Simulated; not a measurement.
## Run report: Al3In5N8, single-point calculation

System: Al3In5N8 (Cm, 16 atoms in the cell).
Method: DFT PBEsol, scalar-relativistic, plane waves, PAW, no spin polarisation.

The structure was built on a prototype by a generator; it need not be a known phase. Figures and captions count atoms from 1; the log counts them from 0 in places.

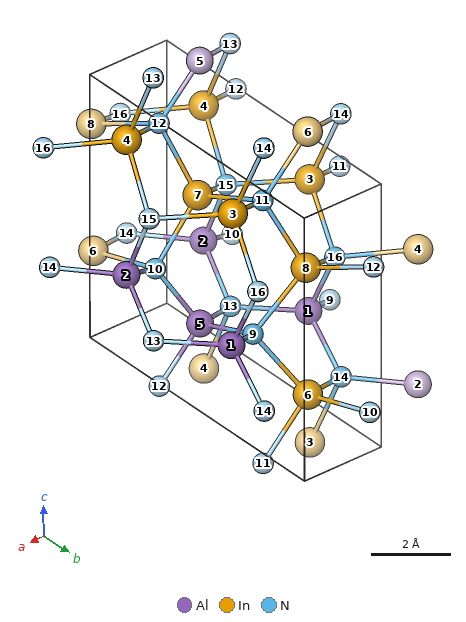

Figure 1. The structure as given in the input (ball-and-stick view of the cell of the calculation, seen slightly off an axis; neighbours outside the cell are drawn fainter; atoms are numbered from 1 in the order of the input).

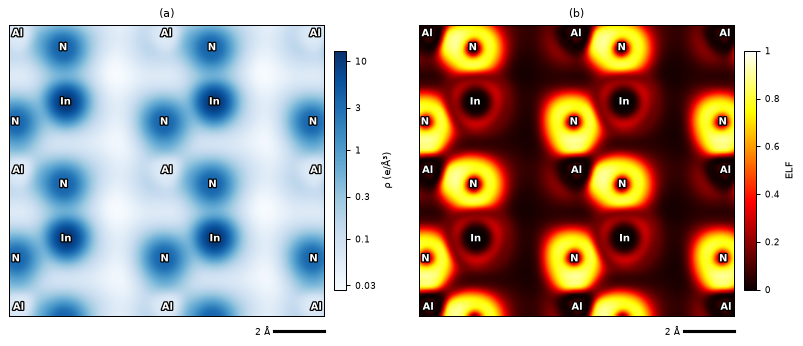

Figure 2. (a) valence charge density (pseudo); (b) ELF on the (010) plane of the conventional cell. In–N (2.16 Å): the density is about 0.59 e/Å³ at the midpoint; the ELF is about 0.25 at the midpoint. In–N (2.16 Å): ρ is about 0.59 e/Å³ halfway; the ELF is about 0.25 at the midpoint. Away from the nuclei the density in this plane falls to 0.03 e/Å³ at its lowest. The fields are those of the smooth PAW valence density.

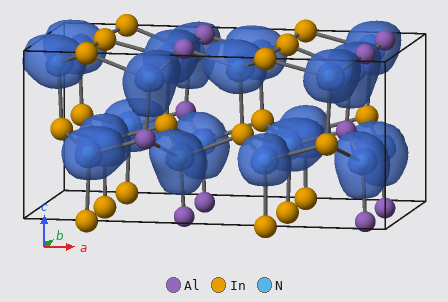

Figure 3. Isosurface of the ELF at 0.7 (blue), seen slightly off an axis. Only the valence region is drawn (cores and ρ < 0.01 e/Å³ removed). Sticks mark near contacts. The outline is the cell set on symmetry axes. In–N (2.09 Å): the ELF is about 0.25 at the midpoint.

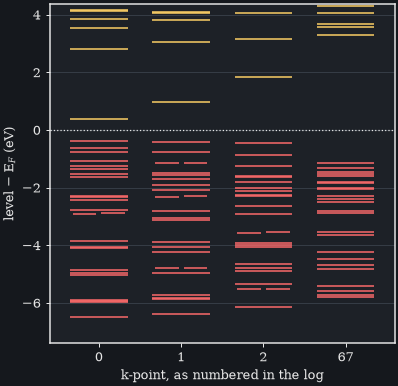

Figure 4. Kohn–Sham levels near the Fermi level (dotted) at the few k-points that the log prints; levels within 0.02 eV of each other stand side by side. Among these points the highest filled and lowest empty levels are 0.78 eV apart, which is the gap on the mesh.

These pictures come from the run below.

**Input file**
```yaml
crystal:
  lattice:
    - [0.0, 0.0104076419, -5.4090995538]
    - [-6.724497764, 2.8e-09, 0.0]
    - [3.3622488845, 5.8872377955, -0.0111904921]
  atoms:
    - { symbol: Al, position: [0.0022334874, 0.6608308061, 0.3320430814] }
    - { symbol: Al, position: [0.0022334874, 0.1712122753, 0.3320430814] }
    - { symbol: In, position: [0.0051648302, 0.6683745395, 0.836749079] }
    - { symbol: In, position: [0.0036521151, 0.1735555131, 0.8471110262] }
    - { symbol: Al, position: [0.5048849953, 0.3360269774, 0.1720539548] }
    - { symbol: In, position: [0.5029716889, 0.838054328, 0.1761086561] }
    - { symbol: In, position: [0.5031353763, 0.3249457408, 0.6540584905] }
    - { symbol: In, position: [0.5031353763, 0.8291127496, 0.6540584905] }
    - { symbol: "N", position: [0.6498838639, 0.6346748217, 0.3143045008] }
    - { symbol: "N", position: [0.6498838639, 0.1796296791, 0.3143045008] }
    - { symbol: "N", position: [0.6119620932, 0.6676696475, 0.835339295] }
    - { symbol: "N", position: [0.6038417048, 0.1811489783, 0.8622979566] }
    - { symbol: "N", position: [0.1445892256, 0.3484800623, 0.1969601246] }
    - { symbol: "N", position: [0.0998629665, 0.8484420987, 0.1968841973] }
    - { symbol: "N", position: [0.1062824626, 0.3159840906, 0.6378417825] }
    - { symbol: "N", position: [0.1062824626, 0.8218576919, 0.6378417825] }
basis:
  ecutwfc: 420
kpoints:
  mp_grid: { grid: [6, 6, 6] }
  band_path: { path: [[0.0, 0.0, 0.0], [0.05, 0.0, 0.0]], npoints: 1 }
hamiltonian:
  xc: pbesol
scf:
  occupations: { method: gaussian, width: 0.02 }
  n_extra_bands: 11
output:
  forces: true
  stress: true
  eigenvalues: true
  write_density: true
  write_potential: true
  elf: true
  volumetric_format: npy
```

Run as:
```bash
dft run input.yaml --threads 4 --pin off --max-ram 10240MiB --backend cpu --events-out ev --progress --plain --runs-dir out
```

**What the program printed**
```
scf.n_extra_bands = 11 over 57 filled bands (N_el = 114.0): the run solves 68 bands
Engine: dft, aarch64-unknown-linux-gnu
Pseudopotentials: kind: paw
Pseudopotential: Al, paw, valence charge 3, recommended cutoff 420 eV (normal), Al.paw
Pseudopotential: In, paw, valence charge 13, recommended cutoff 420 eV (normal), In.paw
Pseudopotential: N, paw, valence charge 5, recommended cutoff 420 eV (normal), N.paw
Functional definition: PBEsol
  exchange = pbesol_x
  correlation = pbesol_c
Crystal: 16 atoms, lattice volume = 214.139 Å³
Basis set: ecut = 420 eV, 4207 PW (Γ), exchange–correlation on 80×90×96 points (8 copies of the dense FFT grid, shifted against one another)
Bands: 68, of which v1, the nominal top of the filled ones, is band 57 counted from 1 (56 counted from 0)
Symmetry: 2 space group operations
Space group: Cm (ITA 8), of the structure as read, at distance tolerance 6.0e-5 Å
k-points: 68 of 216 (time reversal used)
Non-local potential: Al, projectors of the file, l = 0: 2, l = 1: 2, l = 2: 1
Non-local potential: In, projectors of the file, l = 0: 2, l = 1: 2, l = 2: 2, l = 3: 2
Non-local potential: N, projectors of the file, l = 0: 2, l = 1: 2, l = 2: 1
PAW form: soft (Blöchl's): semilocal exchange-correlation on the pseudo side does not see the compensation charge
PAW frozen core: Al, regenerated for the run's functional, and the local potential with it (the file was generated under x = pbe(κ = 0.804, μ = 0.2195149727645171), c = pbe(β = 0.06672455060314922))
PAW frozen core: In, regenerated for the run's functional, and the local potential with it (the file was generated under x = pbe(κ = 0.804, μ = 0.2195149727645171), c = pbe(β = 0.06672455060314922))
PAW frozen core: N, regenerated for the run's functional, and the local potential with it (the file was generated under x = pbe(κ = 0.804, μ = 0.2195149727645171), c = pbe(β = 0.06672455060314922))
PAW one-centre angular grid: Al, 110 points (default); XC on 64 Gauss nodes
PAW one-centre angular grid: In, 590 points (default); XC on 64 Gauss nodes
PAW one-centre angular grid: N, 110 points (default); XC on 64 Gauss nodes
Initial density: superposition of atomic densities (neutral atoms: chi_scale 0, normalization atom), corrected by the library's trained network
Initial wavefunctions: pseudopotential atomic-orbital guess
Functional: x = pbesol(κ = 0.804, μ = 0.12345679012345678), c = pbesol(β = 0.046)
SCF iter   1: F=—  HF=-32236.469422 eV  |F-HF|=—  |Δ(HF+E_count)|=         —  Δρ=1.32e-2  dr2=4.20e-1  ethr=1.77e-3  ⟨swp⟩=6.8  Hψ=18291  notcnv=0  defer=23
preconditioner: auto → Resta (q_TF=auto, 2.456 Å⁻¹)  ε∞=4.9  [insulator: Δε(μ)=0.695 eV  Ē_g=13.694 eV  σ=0.020 eV  W_gap=1.00  n_scr=58 (ndim 8)  ℏωp=27.1 eV  f_vac=0.000  D(μ)=0.00/eV (n_scr^D=0)  ε∞_Penn≈4.9]
SCF iter   2: F=—  HF=-32236.361065 eV  |F-HF|=—  |Δ(HF+E_count)|=   1.08e-1  Δρ=2.51e-3  dr2=1.08e-2  ethr=3.69e-4  ⟨swp⟩=2.0  Hψ=7290  notcnv=0  defer=295
SCF iter   3: F=—  HF=-32236.358611 eV  |F-HF|=—  |Δ(HF+E_count)|=   2.45e-3  Δρ=1.08e-3  dr2=3.00e-3  ethr=9.44e-6  ⟨swp⟩=3.0  Hψ=8650  notcnv=0  defer=295
SCF iter   4: F=—  HF=-32236.358076 eV  |F-HF|=—  |Δ(HF+E_count)|=   5.35e-4  Δρ=5.10e-4  dr2=6.21e-4  ethr=2.63e-6  ⟨swp⟩=3.0  Hψ=8102  notcnv=0  defer=295
SCF iter   5: F=—  HF=-32236.357990 eV  |F-HF|=—  |Δ(HF+E_count)|=   8.61e-5  Δρ=1.78e-4  dr2=8.78e-5  ethr=5.45e-7  ⟨swp⟩=2.0  Hψ=8205  notcnv=0  defer=295
SCF iter   6: F=—  HF=-32236.357778 eV  |F-HF|=—  |Δ(HF+E_count)|=   2.12e-4  Δρ=5.08e-5  dr2=6.23e-6  ethr=7.70e-8  ⟨swp⟩=2.0  Hψ=5493  notcnv=0  defer=295
SCF iter   7: F=—  HF=-32236.357780 eV  |F-HF|=—  |Δ(HF+E_count)|=   2.19e-6  Δρ=3.07e-5  dr2=2.18e-6  ethr=5.47e-9  ⟨swp⟩=2.0  Hψ=7290  notcnv=0  defer=295
SCF iter   8: F=-32236.357780 eV  HF=-32236.357780 eV  |F-HF|=2.48e-8  |Δ(HF+E_count)|=   3.62e-7  Δρ=5.69e-6  dr2=6.14e-8  ethr=8.77e-11  ⟨swp⟩=13.4  Hψ=36736  notcnv=0
SCF 1 converged in 8 iterations: F = -32236.357780 eV  dr2 = 6.14e-8
  greatest PAW one-centre occupation: 0.984 electrons in one spin orbital (limit 2), on the In atom at site 5 (counted from 0), in its partial waves of l = 2
NSCF: frozen V_eff on 2 k-points
SCF converged after 8 iterations
Free energy (F): -32236.357780 eV
Harris-Foulkes:  -32236.357780 eV  (|F-HF|=2.48e-8)
Internal energy: -32236.357780 eV  (E = F + TS)
E sigma→0 (E₀):  -32236.357780 eV
Fermi energy:    9.441135 eV
--- Per-component energies (eV) ---
  E_band       = 33.625801
  E_kinetic    = 2341.082550
  E_local      = -7567.887323  (includes V_loc(G=0)·N_el)
  E_nonlocal   = 2247.436599
  E_hartree    = 2954.553833
  E_xc         = -1661.206770
  E_vxc        = -1195.361293  (∫ρ·V_xc dr)
  E_paw        = -22779.234495  (= ΣΔE_a)
  E_vpaw       = -1700.754572  (= ΣTr[D̂ρ^β])
  E_aug_tail   = 0.000856  (compensation charges beyond the density's cutoff)
  E_ewald      = -7772.564750
  E_core_change = 1.461720  (= ΣΔE_core)
  E_smearing   = -0.000000  (= −TS)
  E_closure    = 0.000000  (closes the sum)
  Σ components = -32236.357780   (vs F -32236.357780, Δ=0.00e0)
--- Forces (eV/Å), atoms counted from 1 ---
  atom   1  Al     0.00287917    -0.00269252     0.00033531
  atom   2  Al    -0.00287917    -0.00269252     0.00033531
  atom   3  In     0.00000000     0.00177025    -0.00183062
  atom   4  In    -0.00000000    -0.00224002    -0.00037198
  atom   5  Al     0.00000000     0.00196795     0.00364173
  atom   6  In    -0.00000000    -0.00026335    -0.00143503
  atom   7  In     0.00032759    -0.00049129    -0.00202832
  atom   8  In    -0.00032759    -0.00049129    -0.00202832
  atom   9  N     -0.00046017     0.00115750     0.00068065
  atom  10  N      0.00046017     0.00115750     0.00068065
  atom  11  N      0.00000000     0.00068815     0.00150193
  atom  12  N     -0.00000000    -0.00269436     0.00023127
  atom  13  N      0.00000000     0.00252407    -0.00062804
  atom  14  N     -0.00000000    -0.00208508    -0.00001868
  atom  15  N      0.00050001     0.00220749     0.00044089
  atom  16  N     -0.00050001     0.00220749     0.00044089
  max |Σ_I F_I| component: 5.23e-5 eV/Å
--- Stress (GPa, compression-positive) ---
       -0.001493       0.000000      -0.000000
        0.000000       0.005108      -0.004472
       -0.000000      -0.004486      -0.008499
  P = ⅓ Tr σ = -0.0016 GPa (-0.016 kbar)
--- Band table (eV; the first three rows and the last of 68) ---
  k-point 0: bands = ["-6.0150", "-5.9062", "-5.7092", "-5.7075", "-5.3579", "-5.2669", "-5.2488", "-4.7946", "-4.2265", "-4.1893", "-4.1724", "-4.1387", "-4.0811", "-4.0649", "-4.0396", "-4.0042", "-3.9828", "-3.9766", "-3.9521", "-3.9065", "-3.9033", "-3.8592", "-3.8492", "-3.7603", "-3.7435", "-3.6861", "-3.1812", "-2.7953", "-2.7589", "-2.5916", "-2.1335", "-2.0621", "-1.7449", "2.9682", "3.4719", "3.5021", "3.5357", "4.4106", "4.4979", "4.6018", "5.3645", "5.3952", "5.5986", "6.5427", "6.5571", "6.6810", "7.0193", "7.1120", "7.1574", "7.8174", "7.9302", "8.0867", "8.1981", "8.3598", "8.6639", "8.8245", "9.0523", "9.8299", "12.2403", "12.9849", "13.2988", "13.5752", "13.6110", "13.8526", "14.0549", "14.5823", "14.6965", "15.0178"]
  k-point 1: bands = ["-6.0034", "-5.8839", "-5.7048", "-5.6853", "-5.3772", "-5.2660", "-5.2336", "-4.7948", "-4.2263", "-4.1803", "-4.1670", "-4.1408", "-4.0841", "-4.0611", "-4.0329", "-4.0006", "-3.9836", "-3.9784", "-3.9461", "-3.9078", "-3.9057", "-3.8616", "-3.8601", "-3.7701", "-3.7487", "-3.7029", "-3.2389", "-2.9685", "-2.7863", "-2.5760", "-2.0878", "-2.0291", "-1.6865", "3.0589", "3.5916", "3.6157", "3.7067", "4.4901", "4.6451", "4.6639", "5.2235", "5.3746", "5.5492", "6.3316", "6.3892", "6.6248", "7.1319", "7.1428", "7.3479", "7.5339", "7.7586", "7.8920", "7.9402", "8.2894", "8.2964", "8.6736", "9.0367", "10.4063", "12.4993", "13.2550", "13.5013", "13.5255", "13.9133", "14.0798", "14.2601", "14.6756", "14.7370", "15.0351"]
  k-point 2: bands = ["-5.9791", "-5.8479", "-5.6959", "-5.6187", "-5.4199", "-5.2643", "-5.2080", "-4.7914", "-4.2230", "-4.1648", "-4.1484", "-4.1452", "-4.0709", "-4.0484", "-4.0215", "-4.0017", "-3.9845", "-3.9704", "-3.9400", "-3.9134", "-3.8997", "-3.8874", "-3.8646", "-3.7905", "-3.7772", "-3.7228", "-3.5172", "-3.0946", "-2.8337", "-2.5603", "-2.0298", "-1.9706", "-1.6166", "3.2882", "3.9186", "3.9270", "4.0991", "4.5393", "4.6683", "4.7966", "5.3745", "5.4410", "5.5387", "5.8824", "5.8868", "6.5111", "6.7967", "7.1645", "7.1967", "7.3263", "7.4294", "7.6269", "7.8151", "7.8618", "8.1974", "8.5661", "8.9784", "11.2771", "12.5944", "13.5174", "13.8972", "13.9257", "14.2671", "14.4633", "14.7257", "14.8108", "15.1306", "15.3979"]
  k-point 67: bands = ["-5.8875", "-5.6427", "-5.6192", "-5.5649", "-5.3352", "-5.2681", "-5.0278", "-4.8836", "-4.1843", "-4.1684", "-4.1209", "-4.1052", "-4.0939", "-4.0489", "-4.0210", "-4.0034", "-3.9926", "-3.9776", "-3.9640", "-3.9338", "-3.9126", "-3.8989", "-3.8679", "-3.8480", "-3.7651", "-3.4607", "-3.3370", "-3.2061", "-3.0773", "-2.7369", "-2.6391", "-2.4774", "-2.0380", "3.6583", "3.7136", "3.8724", "4.0208", "4.6232", "4.7674", "4.9800", "5.2089", "5.8038", "5.8913", "6.5649", "6.6221", "6.9319", "7.0568", "7.1607", "7.3918", "7.4310", "7.5963", "7.6422", "7.8516", "7.9234", "7.9872", "8.1329", "8.3084", "12.7385", "13.0229", "13.1247", "13.4921", "13.7595", "14.1398", "14.4074", "14.6499", "15.2253", "15.5311", "15.6840"]
```

**Summary**

```csv
quantity,value
outcome,converged
space group (tolerance 0.01 Å),Cm (8)
electrons treated,114
free energy,−32236.3578 eV
Fermi energy,9.441 eV
gap on the k-point mesh,0.78 eV
gap on the band path,0.78 eV
pressure,0.00 GPa
largest force (length of the vector),0.004 eV/Å
hardware,"4 threads of Arm Neoverse V1, 24 GiB of memory available, shared host"
wall time,39 s (CPU time 2.6 min)
peak memory,1 GiB
```
